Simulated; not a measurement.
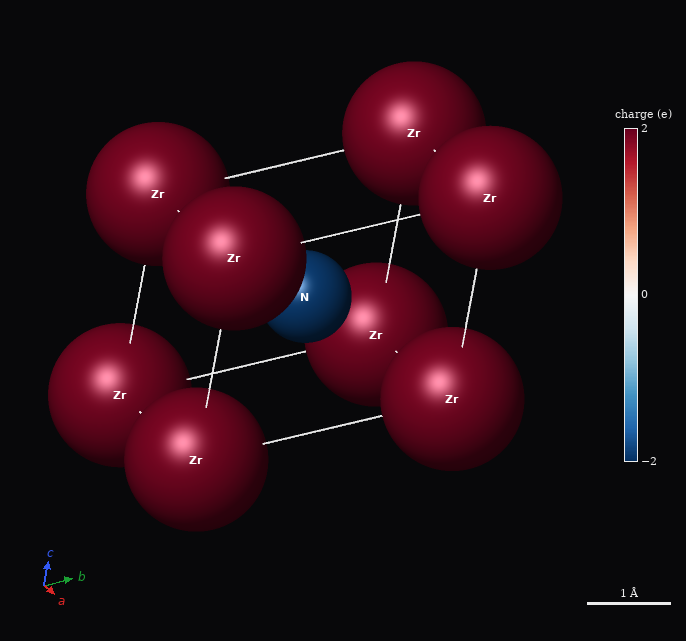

Drawn in the spheres-only manner and seen slightly off an axis. The box is the simulation cell; atoms on or close to its faces, edges and corners are drawn wherever they repeat. The atoms of this ZrN cell are coloured by their Bader charge.

The calculation: DFT, PAW plane waves, PBE, with plane waves to 420 eV, a 9×9×9 grid in reciprocal space, Gaussian smearing of 0.029 eV, no spin polarisation. The pressure of the cell is -21 GPa.

**Who donates electrons here and who accepts them?**

Most positive: Zr; most negative: N. Charges: about Zr +1.9 e; N -1.9 e.

Provenance: a generated cell, made by putting these elements into a known structure type (the compound may or may not exist in this form); not relaxed. It went into a calculation with the program.

At this level of theory the cell isn't at rest (stretched, at -21 GPa), so its distances can differ from those at equilibrium, the more so the softer the solid.

Timing: the run behind this (2 atoms in its input) needed 7.9 s on one thread (processor not recorded). The program was a development build.
